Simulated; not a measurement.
**Run report: LuRh2Si2, density-of-states calculation (part 2 of 2)**

Continued. System: LuRh2Si2 (I4/mmm, 5 atoms in the cell). Method: DFT PBE, spin-orbit coupling, plane waves, PAW; cutoff 420 eV, 10×10×10 k-mesh, Gaussian smearing of 0.05 eV.

Geometry of the input (Å; fractional positions):
```
-2.0153  2.0153  4.9561
2.0153  -2.0153  4.9561
2.0153  2.0153  -4.9561
Lu 0.0000  0.0000  0.0000
Rh 0.7500  0.2500  0.5000
Rh 0.2500  0.7500  0.5000
Si 0.3797  0.3797  0.0000
Si 0.6203  0.6203  -0.0000
```

### Output, continued
```
  k-point 1: bands = ["-62.3336", "-62.3336", "-62.3004", "-62.3004", "-39.7173", "-39.7173", "-32.9905", "-32.9905", "-32.8987", "-32.8987", "-29.1856", "-29.1856", "-29.0214", "-29.0214", "-28.9954", "-28.9954", "-28.9795", "-28.9795", "-15.4167", "-15.4167", "-8.5751", "-8.5751", "-8.5657", "-8.5657", "5.5161", "5.5161", "8.6520", "8.6520", "10.2128", "10.2128", "10.6314", "10.6314", "10.6612", "10.6612", "10.6702", "10.6702", "11.2912", "11.2912", "11.6543", "11.6543", "11.8187", "11.8187", "12.1673", "12.1673", "12.1794", "12.1794", "12.2270", "12.2270", "12.2596", "12.2596", "12.8461", "12.8461", "13.7230", "13.7230", "14.2004", "14.2004", "14.2948", "14.2948", "14.5554", "14.5554", "14.9682", "14.9682", "15.1263", "15.1263", "15.6497", "15.6497", "15.9097", "15.9097", "16.8566", "16.8566", "17.4866", "17.4866", "19.0155", "19.0155", "19.6865", "19.6865", "20.2962", "20.2962", "21.5216", "21.5216", "21.7039", "21.7039"]
  k-point 2: bands = ["-62.3290", "-62.3290", "-62.3049", "-62.3049", "-39.7168", "-39.7168", "-32.9783", "-32.9783", "-32.9118", "-32.9118", "-29.1635", "-29.1635", "-29.0334", "-29.0334", "-29.0131", "-29.0131", "-28.9753", "-28.9753", "-15.4208", "-15.4208", "-8.5938", "-8.5938", "-8.5697", "-8.5697", "5.9874", "5.9874", "8.8143", "8.8143", "10.4891", "10.4891", "10.6388", "10.6388", "10.6711", "10.6711", "10.6882", "10.6882", "11.0137", "11.0137", "11.9335", "11.9335", "12.0972", "12.0972", "12.1414", "12.1414", "12.1852", "12.1852", "12.2577", "12.2577", "12.2852", "12.2852", "12.5587", "12.5587", "12.8885", "12.8885", "14.0380", "14.0380", "14.2847", "14.2847", "14.4954", "14.4954", "14.6020", "14.6020", "14.7094", "14.7094", "15.4891", "15.4891", "15.6238", "15.6238", "16.7884", "16.7884", "17.1710", "17.1710", "19.8830", "19.8830", "20.0646", "20.0646", "20.6851", "20.6851", "20.9706", "20.9706", "22.3019", "22.3019"]
  k-point 101: bands = ["-62.3353", "-62.3353", "-62.2986", "-62.2986", "-39.7177", "-39.7177", "-32.9953", "-32.9953", "-32.8936", "-32.8936", "-29.1953", "-29.1953", "-29.0231", "-29.0231", "-28.9874", "-28.9874", "-28.9742", "-28.9742", "-15.4158", "-15.4158", "-8.5710", "-8.5710", "-8.5664", "-8.5664", "6.3719", "6.3719", "7.0661", "7.0661", "10.1343", "10.1343", "10.6423", "10.6423", "10.6573", "10.6573", "10.6640", "10.6640", "11.5677", "11.5677", "11.6559", "11.6559", "11.6648", "11.6648", "12.0737", "12.0737", "12.1293", "12.1293", "12.1853", "12.1853", "12.2161", "12.2161", "12.6377", "12.6377", "13.3460", "13.3460", "13.5657", "13.5657", "13.6003", "13.6003", "15.2179", "15.2179", "15.8493", "15.8493", "15.9907", "15.9907", "16.3189", "16.3189", "16.4848", "16.4848", "17.9760", "17.9760", "19.0513", "19.0513", "19.8560", "19.8560", "20.2292", "20.2292", "20.2814", "20.2814", "20.8122", "20.8122", "21.7765", "21.7765"]
--- Löwdin populations: 5 sites ---
  site symbol       q [e]
     0     Lu     24.6649
     1     Rh     16.8457
     2     Rh     16.8457
     3     Si      4.1112
     4     Si      4.1112
  spilling = 0.006289 (of n_electrons = 67.000000)
--- Occupation matrices: 1 shell (Löwdin-built; ε = 2.00e-2, provisional) ---
  Lu0 f_4F: site group D4h (4/mmm)
  Lu0 f_4F spinor Tr n = 13.9909  λ = 0.999 0.999 0.999 0.999 0.999 0.999 0.999 0.999 1.000 1.000 1.000 1.000 1.000 1.000  [14× z3 0.14 E3/2u(0.57)]
  Tr n, λ and their labels are of the run-group-symmetrised matrices; stabiliser: 32 of 32 elements of G0×{1,Θ} (closed), max defect 5.3e-15 at τ = 4.2e-3
```

### File populations.tsv
```
# site	symbol	l	j	q
# orbitals = lowdin
# n_electrons = 67.000000
# spilling = 0.006289
# projection_atom_Lu: [Kr 4d10] 4f14 5s2 5p6 5d1 6s2
0	Lu	0_5S	0.5	1.984962
0	Lu	0_6S	0.5	0.506961
0	Lu	1_5P	0.5	1.997564
0	Lu	1_5P	1.5	3.991760
0	Lu	2_5D	1.5	0.900149
0	Lu	2_5D	2.5	1.292594
0	Lu	3_4F	2.5	5.997221
0	Lu	3_4F	3.5	7.993641
1	Rh	0_4S	0.5	1.977534
1	Rh	0_5S	0.5	0.515426
1	Rh	1_4P	0.5	1.995035
1	Rh	1_4P	1.5	3.988648
1	Rh	2_4D	1.5	3.408662
1	Rh	2_4D	2.5	4.960396
2	Rh	0_4S	0.5	1.977534
2	Rh	0_5S	0.5	0.515426
2	Rh	1_4P	0.5	1.995035
2	Rh	1_4P	1.5	3.988648
2	Rh	2_4D	1.5	3.408662
2	Rh	2_4D	2.5	4.960396
3	Si	0_3S	0.5	1.213081
3	Si	1_3P	0.5	0.965242
3	Si	1_3P	1.5	1.932855
4	Si	0_3S	0.5	1.213081
4	Si	1_3P	0.5	0.965242
4	Si	1_3P	1.5	1.932855
```

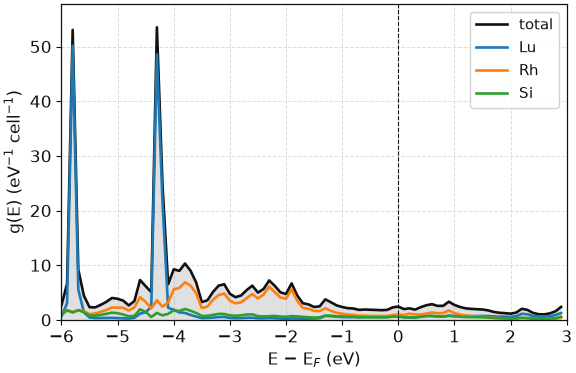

Fig. 1: Density of states (projected on Löwdin-orthogonalised atomic shells), with energies from the Fermi level. There are states at the Fermi level: a metal at this level of theory.

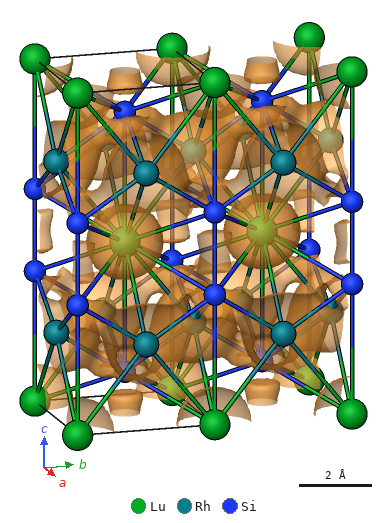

Fig. 2: Isosurface of the valence charge density (pseudo) at 0.4 e/Å³ (orange), seen slightly off an axis. Sticks mark near contacts. The outline is the cell set on symmetry axes. At this value the density is joined into sheets; it holds about 80 % of the electrons treated as valence (semicore included). It is pinched off along the Lu–Si (3.09 Å) and Lu–Rh (3.19 Å) contacts. On the grid the lowest density along these lines, outside the cores, is 0.48 e/Å³ (Si–Si, 2.38 Å), 0.46 e/Å³ (Si–Rh, 2.39 Å), 0.16 e/Å³ (Lu–Si, 3.09 Å) and 0.16 e/Å³ (Lu–Rh, 3.19 Å). Core electrons are frozen (PAW), so the fields are smoothed inside the atomic spheres.

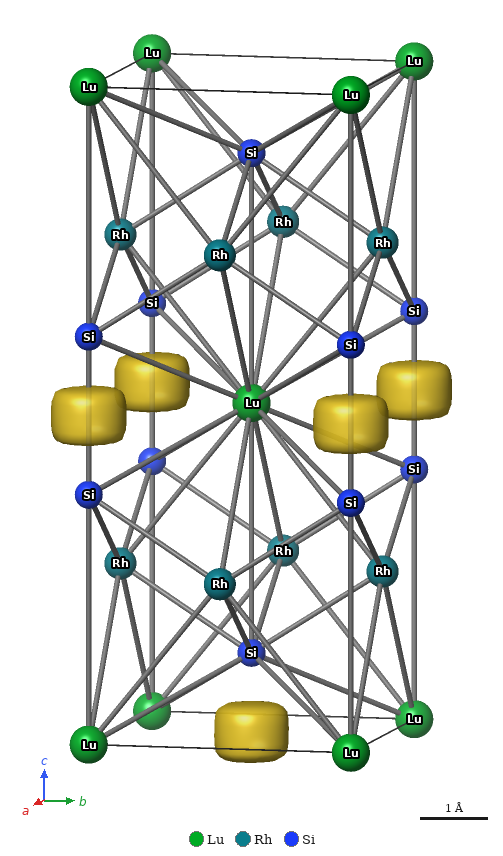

Fig. 3: Isosurface of the electron localisation function at 0.75 (yellow), seen slightly off an axis. Only the valence region is drawn (cores and ρ < 0.01 e/Å³ removed). Sticks mark near contacts. The outline is the cell set on symmetry axes. Along the contacts the grid gives the following. Si–Si (2.38 Å): the ELF peaks at about 0.85 between the atoms, which marks localised, shared-pair bonding. Si–Rh (2.39 Å): the ELF is about 0.40 at the midpoint.

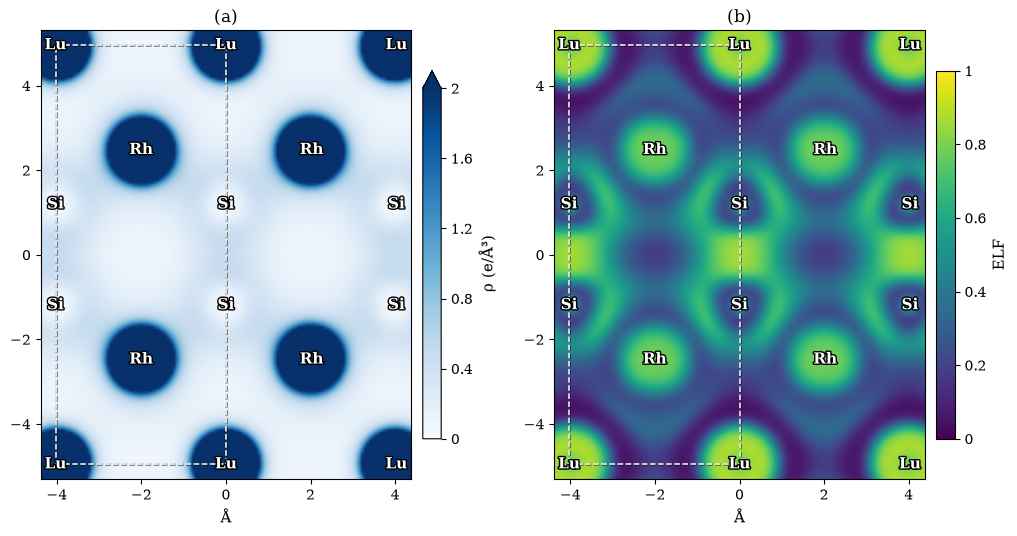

Fig. 4: (a) valence electron density; (b) ELF on the (100) plane of the conventional cell. Atoms in the plane: Lu, Rh and Si. Si–Si (2.38 Å): ρ at the midpoint is about 0.49 e/Å³, a local maximum along the line; the ELF peaks at about 0.85 between the atoms (a covalent bond). Si–Rh (2.39 Å): ρ is about 0.55 e/Å³ halfway; the ELF is about 0.40 at the midpoint. Lu–Rh (3.19 Å): ρ at the midpoint is about 0.17 e/Å³; the ELF is about 0.25 at the midpoint (no localised pair between them). Away from the nuclei the density in this plane falls to 0.09 e/Å³ at its lowest. The strong features right at Lu and Rh lie inside the PAW spheres (semicore, d or f shells) and say nothing about bonding.

### Results in brief

```csv
quantity,value
outcome,converged
space group (tolerance 0.01 Å),I4/mmm (139)
electrons treated,67
free energy,−28835.9490 eV
Fermi energy,16.438 eV
gap on the k-point mesh,none (metallic)
net moment of the cell,0.00 μB
integrated absolute moment,0.00 μB
pressure,−0.11 GPa
largest force (length of the vector),0.009 eV/Å
hardware,"4 threads of Arm Neoverse V2, 24 GiB of memory available, shared host"
wall time,79 s (CPU time 5.2 min)
peak memory,1.5 GiB
```
